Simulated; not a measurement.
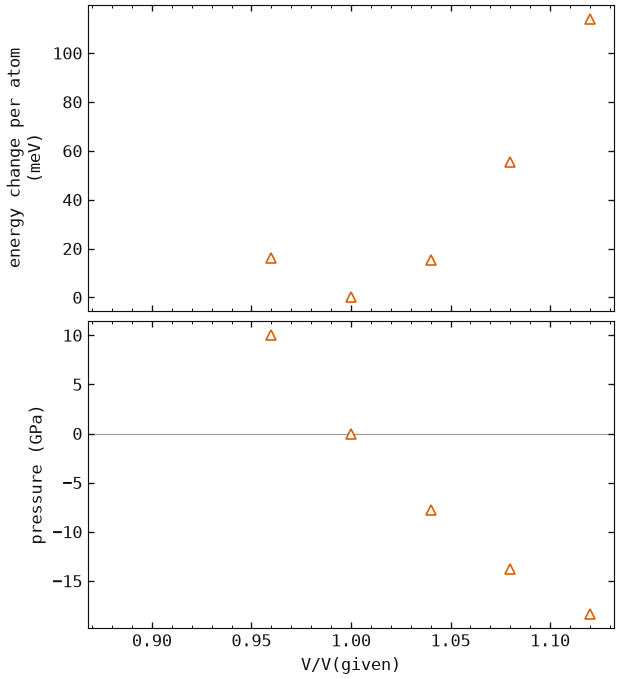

The figure shows the energy change per atom and pressure against V/V(given) for Pd, space group Im-3m (No. 229).

Cell as given: a = 2.647 Å, b = 2.647 Å, c = 2.647 Å, α = 109.47°, β = 109.47°, γ = 109.47°; 1 atom.

How it was computed, with an electronic-structure code: plane-wave DFT, scalar-relativistic PAW made under PBE with cores redone for the functional, no dispersion; the given relaxed cell is scaled uniformly, energy at zero smearing counts from the unscaled cell, pressure at the given Fermi-Dirac smearing is positive in compression. Level: LDA, no spin polarisation.

- wave cutoff: 420 eV
- smearing width: 0.1 eV
- k mesh: 16×16×16

V(given) is 14.28 Å³/atom.

The points at V/V(given) 0.88 and 0.92 are left out of the plot. What values does the calculation give there?

```csv
V/V(given),energy change per atom (meV),pressure (GPa)
0.88,182,39.43
0.92,73,22.88
```

Time and hardware: 7 timed runs behind this took 0.69 to 1 s of wall time each (median 0.73 s), on 2 threads of Arm Neoverse V2. The hosts were shared, so the times are rough. The program was a development build.
